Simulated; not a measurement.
System: Cd2SeS (ordered alloy on zincblende lattice), space group P-4m2 (No. 115), 4 atoms in the cell, relaxed with r2SCAN; a = 4.248 Å, c = 6.001 Å (tetragonal axes). Starting point: PBE, built-in PAW set, no spin polarisation, no spin-orbit coupling, 4×4×2 k mesh, 420 eV cutoff, fixed occupations. Many-body step: G0W0 with empty bands 323, screening cutoff 120 eV and frequency treatment contour deformation.

In PBE the smallest gap over these k points is 0.76 eV, with direct gaps of 0.76 eV at Γ, 3.00 eV at R and 4.07 eV at Z.

Q: What does G0W0 give?

A: Over the k points that were corrected, the smallest gap goes from 0.76 eV in PBE (direct at Γ) to 1.33 eV in G0W0 (direct at Γ), a change of +0.57 eV (+75 %). Counted from the valence top, the lowest empty level moves by +0.57 eV at Γ, +0.65 eV at R and +0.62 eV at Z; over the 6 points that were corrected the shifts run from +0.45 to +0.75 eV: a spread of 0.30 eV on a mean of 0.61 eV, so one scissor shift doesn't describe this level. Only two empty levels a point were corrected, so a higher one could drop under them. At Z two empty levels change order: the one that is lowest in PBE moves by +0.73 eV. The top filled level also moves against the valence top, by −0.14 eV at M. The quasiparticle weight (renormalisation factor) lies between 0.70 and 0.74 for the top filled and first empty levels.

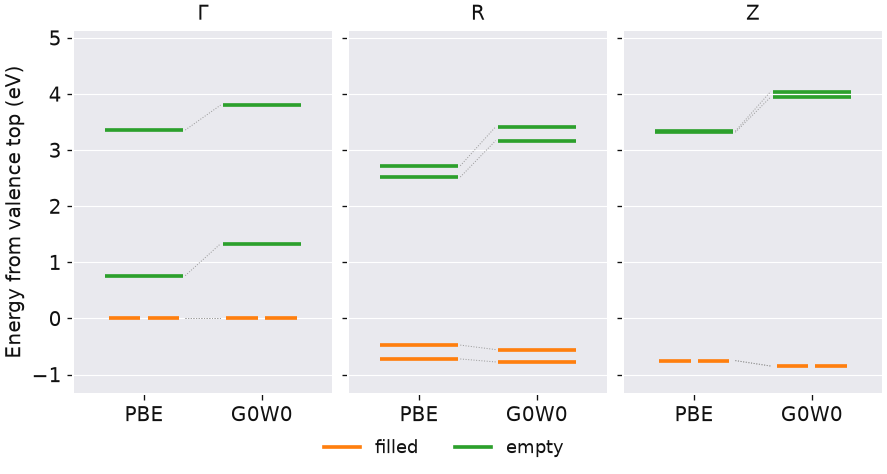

Levels at Γ, R and Z in PBE and in G0W0, each set counted from its own valence top.

| k point | PBE direct gap (eV) | G0W0 direct gap (eV) |
| --- | --- | --- |
| Γ | 0.76 | 1.33 |
| R | 3.00 | 3.72 |
| Z | 4.07 | 4.79 |

The k mesh is coarse (spacing up to 0.52 Å⁻¹), so the values aren't converged. The filled d shell of Cd makes such GW gaps lie low. The GW screening of so narrow a gap isn't settled on this k mesh. Spin-orbit coupling is left out, which matters for Se. The cell was built by a generator and needn't be a form met in nature. Bands, cutoffs and mesh are finite, so these values aren't at the basis limit.

Time and hardware: the run behind this (4 atoms in its input) took 3.7 min of wall time on 2 threads of Arm Neoverse V1. Launch command: `dft run input.yaml --threads 2 --pin off --max-ram 2211MiB --backend cpu --events-out ev --progress --plain --runs-dir out`. The host was shared, so the time is rough. The program was a development build.
